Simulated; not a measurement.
# W: a changed input and its effect

System: W (Pm-3m, 1 atom in the cell).
Method of the first run: DFT, LDA, all-electron LAPW, scalar-relativistic, no spin polarisation.

Its volume is 0.76 times that of the source entry. Text and figures count atoms from 1; the logs count them from 0 in places.

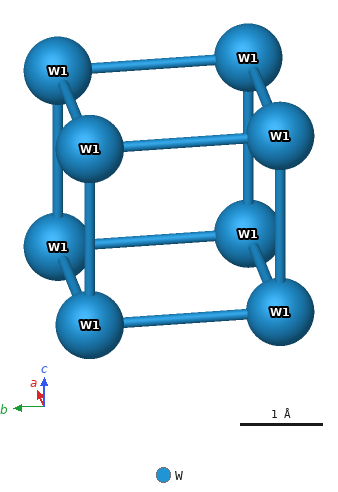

The structure (ball-and-stick view of the cell of the calculation, seen at an oblique angle; atoms are numbered from 1 in the order of the input). An atom can appear more than once, as a periodic image. Near neighbours in the periodic cell (some may lie outside the picture): W has 6 W at 2.37 Å.

## The input, the first run
```yaml
crystal:
  lattice:
    - [2.3685889645, 0.0, 0.0]
    - [0.0, 2.3685889645, 0.0]
    - [0.0, 0.0, 2.3685889645]
  atoms:
    - { symbol: W, position: [0.0, 0.0, 0.0] }
kpoints:
  mp_grid: { grid: [15, 15, 15] }
scf:
  occupations: { method: fermi_dirac, width: 0.08 }
hamiltonian:
  xc: lda
  pseudopotentials: { kind: all_electron, lapw: { basis_error: 0.001 } }
output:
  forces: true
  stress: true
  eigenvalues: true
  populations: true
```

Command:
```bash
dft run input.yaml --threads 1 --pin off --max-ram 2048MiB --backend cpu --events-out ev --progress --plain --runs-dir out
```

Hardware: 1 thread of AMD EPYC (Zen 3), 64 GiB of memory available, shared host.

## Output, shortened to warnings, some set-up lines, iterations and results (the first run)
```
Basis set: ecut = 420.1469544175281 eV, 251 PW (Γ), exchange–correlation at level 2
Symmetry: 48 space group operations
k-points: 120 of 3375
Initial density: superposition of atomic densities (chi_scale 0.1, normalization cell)
[...]
SCF iter   1: F=—  HF=-438944.887061 eV  |F-HF|=—  |Δ(HF+E_count)|=         —  Δρ=3.90e-2  dr2=7.18e-2  ethr=1.56e-4  ⟨swp⟩=3.0  Hψ=21433  notcnv=0
SCF iter   2: F=—  HF=-438944.817693 eV  |F-HF|=—  |Δ(HF+E_count)|=   6.94e-2  Δρ=2.43e-2  dr2=3.57e-2  ethr=1.56e-4  ⟨swp⟩=2.0  Hψ=9891  notcnv=0
SCF iter   3: F=—  HF=-438944.800902 eV  |F-HF|=—  |Δ(HF+E_count)|=   1.68e-2  Δρ=1.04e-2  dr2=5.44e-3  ethr=7.76e-5  ⟨swp⟩=2.0  Hψ=9868  notcnv=0
SCF iter   4: F=—  HF=-438944.797334 eV  |F-HF|=—  |Δ(HF+E_count)|=         —  Δρ=1.21e-3  dr2=8.55e-5  ethr=1.85e-7  ⟨swp⟩=2.0  Hψ=16735  notcnv=0
SCF iter   5: F=—  HF=-438944.797343 eV  |F-HF|=—  |Δ(HF+E_count)|=   9.72e-6  Δρ=2.60e-4  dr2=4.03e-6  ethr=1.85e-7  ⟨swp⟩=2.0  Hψ=9865  notcnv=0
SCF iter   6: F=-438944.797344 eV  HF=-438944.797344 eV  |F-HF|=1.05e-9  |Δ(HF+E_count)|=   7.86e-7  Δρ=7.28e-6  dr2=3.14e-9  ethr=8.76e-9  ⟨swp⟩=2.0  Hψ=9865  notcnv=0
SCF 1 converged in 6 iterations: F = -438944.797344 eV  dr2 = 3.14e-9
SCF converged after 6 iterations
Free energy (F): -438944.797344 eV
Harris-Foulkes:  -438944.797344 eV  (|F-HF|=1.05e-9)
Internal energy: -438944.772761 eV  (E = F + TS)
E sigma→0 (E₀):  -438944.785053 eV
Entropy (-TS):   -0.024583 eV (-24.583 meV/atom)
Fermi energy:    34.891674 eV
--- Per-component energies (eV) ---
  E_band       = -5132.382644
  E_kinetic    = 491493.394743
  E_xc         = -8582.485566
  E_electrostatic = -921855.681938  (all electrons and nuclei)
  E_smearing   = -0.024583  (= −TS)
  E_closure    = 0.000000  (closes the sum)
  E_atoms      = -438934.780873  (free atoms, spherical and without spin; not in F)
  Σ components = -438944.797344   (vs F -438944.797344, Δ=0.00e0)
  Basis errors (estimates in eV, not in F): energy 3.4e-4 per atom: plane waves 3.0e-4 (1.6e-4 summed), levels above the bands 8.6e-98, relativity 2.8e-8, radial functions 3.4e-5, core shells 8.0e-11; eigenvalues (radial functions only) 2.1e-6; not estimated: angular momenta, meshes, grids; target …
--- Forces (eV/Å), atoms counted from 1 ---
  atom   1  W     -0.00000000    -0.00000000     0.00000000
  max |Σ_I F_I| component: 2.04e-30 eV/Å
--- Stress (GPa, compression-positive) ---
      111.849019       0.000000      -0.000000
        0.000000     111.849019       0.000000
       -0.000000       0.000000     111.849019
  P = ⅓ Tr σ = 111.8490 GPa (1118.490 kbar)
--- Löwdin populations: 1 site ---
  site symbol       q [e]
     0      W     73.9354
  spilling = 0.000873 (of n_electrons = 74.000000)
```

The input of the second run differs as follows (lines with − go, lines with + come):
```diff
+  symmetry: { detect: false }
-  pseudopotentials: { kind: all_electron, lapw: { basis_error: 0.001 } }
+  pseudopotentials: { kind: paw }
```

What does this change do to the results?

The total energies belong to different models, so their difference says nothing on which is more stable or more accurate. The pressure goes from 111.85 to 112.56 GPa. The number of SCF iterations is the same. The irreducible k-points go from 120 to 1688. On the same kind of shared host the second run took about 1.8 times as long.

## Output, shortened to warnings, some set-up lines, iterations and results (the second run)
```
Basis set: ecut = 420 eV, 251 PW (Γ)
Symmetry: 1 space group operations
k-points: 1688 of 3375 (time reversal used)
Initial density: superposition of atomic densities (neutral atoms: chi_scale 0, normalization atom), corrected by the library's trained network
[...]
SCF iter   1: F=—  HF=-10127.211274 eV  |F-HF|=—  |Δ(HF+E_count)|=         —  Δρ=7.74e-3  dr2=3.07e-3  ethr=1.77e-3  ⟨swp⟩=5.0  Hψ=104404  notcnv=0
SCF iter   2: F=—  HF=-10127.211788 eV  |F-HF|=—  |Δ(HF+E_count)|=   5.14e-4  Δρ=4.72e-3  dr2=1.22e-3  ethr=2.20e-5  ⟨swp⟩=1.2  Hψ=32568  notcnv=0
SCF iter   3: F=—  HF=-10127.212056 eV  |F-HF|=—  |Δ(HF+E_count)|=   2.68e-4  Δρ=5.66e-4  dr2=3.29e-5  ethr=8.72e-6  ⟨swp⟩=1.0  Hψ=18562  notcnv=0
SCF iter   4: F=—  HF=-10127.212046 eV  |F-HF|=—  |Δ(HF+E_count)|=   1.01e-5  Δρ=1.35e-4  dr2=8.51e-7  ethr=2.35e-7  ⟨swp⟩=2.4  Hψ=28693  notcnv=0
SCF iter   5: F=-10127.212047 eV  HF=-10127.212047 eV  |F-HF|=5.31e-8  |Δ(HF+E_count)|=   1.13e-6  Δρ=2.47e-5  dr2=6.91e-8  ethr=6.08e-9  ⟨swp⟩=2.2  Hψ=26003  notcnv=0
SCF iter   6: F=-10127.212047 eV  HF=-10127.212047 eV  |F-HF|=3.38e-10  |Δ(HF+E_count)|=   2.80e-8  Δρ=2.13e-6  dr2=5.83e-10  ethr=4.94e-10  ⟨swp⟩=2.6  Hψ=67167  notcnv=0
SCF 1 converged in 6 iterations: F = -10127.212047 eV  dr2 = 5.83e-10
SCF converged after 6 iterations
Free energy (F): -10127.212047 eV
Harris-Foulkes:  -10127.212047 eV  (|F-HF|=3.38e-10)
Internal energy: -10127.187502 eV  (E = F + TS)
E sigma→0 (E₀):  -10127.199775 eV
Entropy (-TS):   -0.024545 eV (-24.545 meV/atom)
Fermi energy:    27.111593 eV
--- Per-component energies (eV) ---
  E_band       = -22.218674
  E_kinetic    = 465.828424
  E_local      = -543.836608  (includes V_loc(G=0)·N_el)
  E_nonlocal   = 11.917569
  E_hartree    = 210.529783
  E_xc         = -269.284131
  E_vxc        = -244.361224  (∫ρ·V_xc dr)
  E_paw        = -8312.211773  (= ΣΔE_a)
  E_vpaw       = -132.825760  (= ΣTr[D̂ρ^β])
  E_aug_tail   = -0.000054  (compensation charges beyond the density's cutoff)
  E_ewald      = -1690.413865
  E_core_change = 0.283153  (= ΣΔE_core)
  E_smearing   = -0.024545  (= −TS)
  E_closure    = 0.000000  (closes the sum)
  Σ components = -10127.212047   (vs F -10127.212047, Δ=0.00e0)
--- Forces (eV/Å), atoms counted from 1 ---
  atom   1  W     -0.00000000     0.00000001     0.00000001
  max |Σ_I F_I| component: 8.89e-9 eV/Å
--- Stress (GPa, compression-positive) ---
      112.555839      -0.000001       0.000003
       -0.000001     112.555561      -0.000000
        0.000003      -0.000000     112.555521
  P = ⅓ Tr σ = 112.5556 GPa (1125.556 kbar)
--- Löwdin populations: 1 site ---
  site symbol       q [e]
     0      W     13.9327
  spilling = 0.004805 (of n_electrons = 14.000000)
```

## The two runs side by side

| quantity | the first run | the second run |
| --- | --- | --- |
| outcome | converged | converged |
| free energy per atom (eV) | −438944.7973 | −10127.2120 |
| energy per atom, smearing taken to zero (eV) | −438944.7851 | −10127.1998 |
| pressure (GPa) | 111.85 | 112.56 |
| largest force (eV/Å) | 0.000 | 0.000 |
| SCF iterations | 6 | 6 |
| irreducible k-points | 120 | 1688 |
| plane waves at Γ | 251 | 251 |
| wall time (shared host) | 15 s | 26 s |

For both runs: Spin–orbit coupling is left out, which matters for W. For the first run: The cell is under a pressure of 112 GPa at this level, so it is not at its equilibrium volume. For the second run: The cell is under a pressure of 113 GPa at this level, so it is not at its equilibrium volume.
